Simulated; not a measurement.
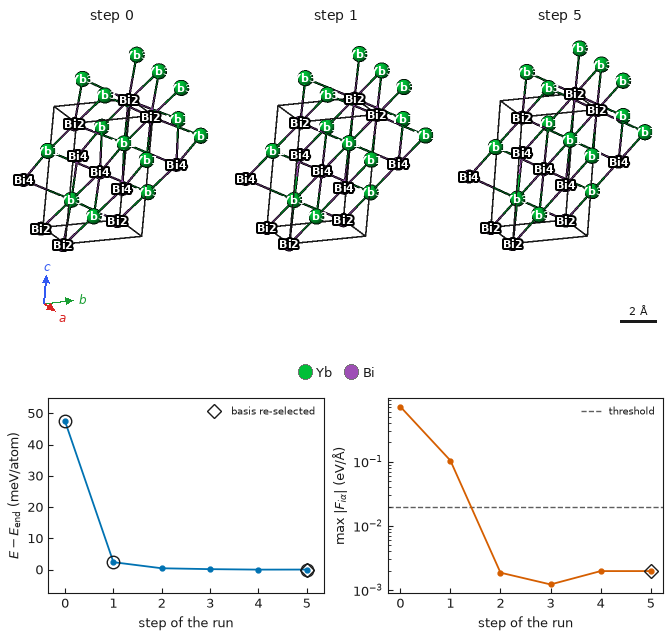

Frames of a relaxation of solid YbBi (built on the rocksalt type) (coarse preliminary run), marked on the history of the run. The picture is a ball-and-stick view of the cell of the calculation, reduced to other axes, seen slightly off an axis. Lengths and directions refer to the drawn axes.

Case: atoms moved at random (sigma 0.1 Å), then relaxed.

Computed with DFT PBE, scalar-relativistic, plane waves, PAW. (plane-wave cutoff 420 eV; k-point mesh 7 × 7 × 7; occupations gaussian; smearing width 0.05 eV; collinear spin; cell and atoms relaxed; force threshold 0.02 eV/Å; at most 80 steps)

Q: What happens along the run?

A: The largest move relative to the cell is that of Bi4, 0.19 Å along [−2 −1 0]. By element the largest moves are Bi 0.19 Å, Yb 0.13 Å. The volume changes by −0.3 %, with a 4.523 → 4.416 Å (−2.4 %), b 4.523 → 4.417 Å (−2.3 %), c 7.833 → 8.132 Å (+3.8 %), α 73.2° → 74.2°, β 73.2° → 74.2°. Near-neighbour distances that change, for instance: Yb3–Bi4 3.406 → 3.199 Å, Yb3–Bi4 (another image) 3.018 → 3.198 Å, Bi2–Yb3 3.044 → 3.198 Å, Yb1–Bi4 3.337 → 3.198 Å. Among the angles between lasting bonds that change: Yb1–Bi4–Yb3 84.0° → 92.7°, Bi2–Yb3–Bi4 84.0° → 92.6°, Yb1–Bi4–Yb3 171.4° → 180.0°. The space group (tolerance 0.01 Å) goes from P1 (No. 1) to R-3m (No. 166). After 4 accepted moves (5 points after the start) the energy has fallen by 47.4 meV per atom. The largest force component goes from 0.72 to 0.002 eV/Å. The pressure goes from 0.61 to 0.03 GPa. The SCF was repeated once at an unchanged geometry on a basis and grid sized afresh for the cell, which shifted the energy by less than 0.05 meV per atom at most. The program noted that the starting moments weren't kept. From step 0 to 1: Bi4 moves most (0.20 Å), volume +0.7 %, energy −45.0 meV per atom. From step 1 to 5: Yb1 moves most (0.02 Å), volume −1.0 %, energy −2.4 meV per atom.

```json
{"step": "0", "E − E(0), meV/atom": "0.00", "largest force component, eV/Å": "0.7177", "pressure, GPa": "0.61", "volume, Å³/atom": "32.706", "note": ""}
{"step": "1", "E − E(0), meV/atom": "-45.01", "largest force component, eV/Å": "0.1040", "pressure, GPa": "-0.30", "volume, Å³/atom": "32.940", "note": ""}
{"step": "2", "E − E(0), meV/atom": "-46.96", "largest force component, eV/Å": "0.0019", "pressure, GPa": "0.10", "volume, Å³/atom": "32.571", "note": ""}
{"step": "3", "E − E(0), meV/atom": "-47.24", "largest force component, eV/Å": "0.0012", "pressure, GPa": "0.12", "volume, Å³/atom": "32.543", "note": ""}
{"step": "4", "E − E(0), meV/atom": "-47.39", "largest force component, eV/Å": "0.0020", "pressure, GPa": "0.03", "volume, Å³/atom": "32.611", "note": ""}
{"step": "5", "E − E(0), meV/atom": "-47.37", "largest force component, eV/Å": "0.0020", "pressure, GPa": "0.03", "volume, Å³/atom": "32.611", "note": "same geometry, new basis"}
```

Limits of the set-up: 4f states are treated without a Hubbard U.

Time and hardware: the PBE cell relaxation behind this (4 atoms in its input) took 16 min of wall time on 2 threads (processor not recorded). The command was `dft run input.yaml --threads 2 --pin off --max-ram 2662MiB --backend cpu --events-out ev --progress --plain --runs-dir out`. The program was a development build.
